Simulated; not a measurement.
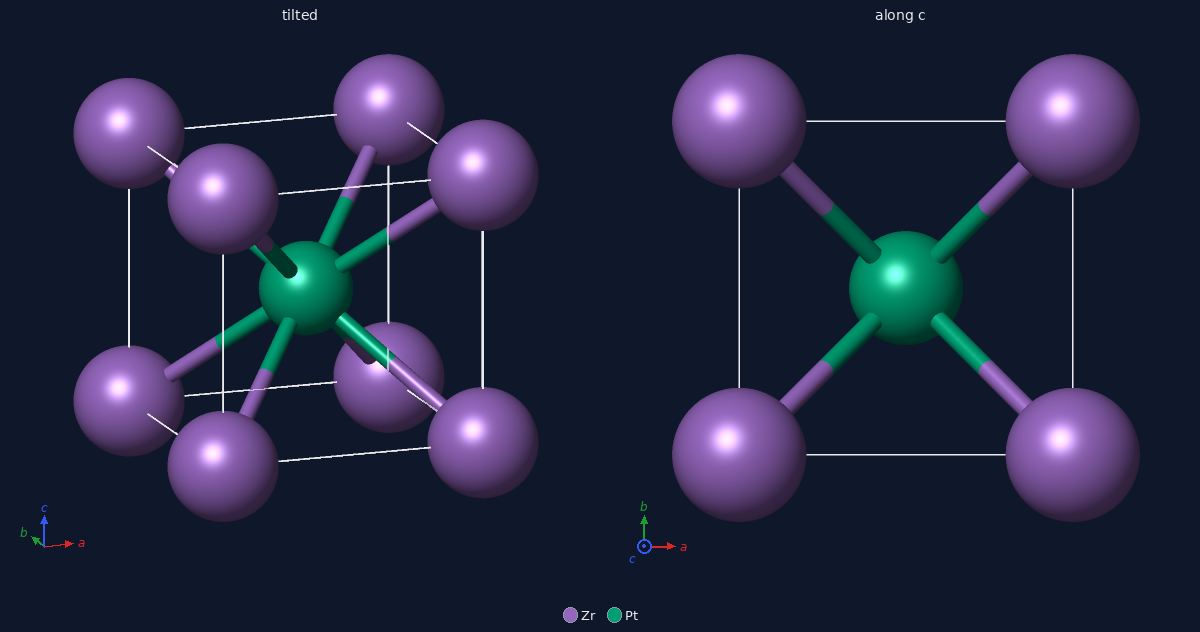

Crystal structure, ball-and-stick style, seen slightly off an axis and along the c axis. The lines enclose the conventional unit cell; boundary atoms appear with their images.

ZrPt, caesium chloride (CsCl, B2) type, space group Pm-3m (No. 221), a = 3.354 Å, b = 3.354 Å, c = 3.354 Å, α = 90.00°, β = 90.00°, γ = 90.00°. It goes back to a structure type known for this compound. Earlier steps of the study may have refined or changed the cell and positions. It went into a calculation with the program.

This one geometry was computed with an electronic-structure code (DFT, plane waves, PAW) at five levels of theory: PBEsol, LDA, PBE, r2SCAN and PBE with spin-orbit coupling.

Which level gives the highest pressure at this volume, and what does that say about its equilibrium volume?

Highest: PBE (0.0 GPa) and PBE with spin-orbit coupling (-0.2 GPa), which points to the largest equilibrium volume. Lowest, with the smallest volume: LDA (-9.9 GPa). Levels within 0.5 GPa of each other can't be told apart.

How does the band gap change with the level of theory?

All levels give a metal.

Collect the results in a table.

| level | cutoff (eV) | k-mesh of the run's cell | gap (eV) | pressure (GPa) |
| --- | --- | --- | --- | --- |
| PBEsol | 420 | 10×10×10 | metal | -6.1 |
| LDA | 420 | 10×10×10 | metal | -9.9 |
| PBE | 420 | 10×10×10 | metal | 0.0 |
| r2SCAN | 500 | 10×10×10 | metal | -2.1 |
| PBE with spin-orbit coupling | 420 | 10×10×10 | metal | -0.2 |

Gaps are taken on the k-mesh, the band path or extra points of each run.

Wall time of the runs with 2 atoms in the input: LDA single point, 1.6 s; PBEsol single point, 1.6 s; r2SCAN single point, 4.7 s; PBE single point, 9.3 s; PBE single point with spin-orbit coupling, 12 s. They ran on 2 threads of Arm Neoverse V1. Launch command: `dft run input.yaml --threads 2 --pin off --max-ram 2662MiB --backend cpu --events-out ev --progress --plain --runs-dir out`. This isn't a like-for-like benchmark. The hosts were shared, and the program was a development build.
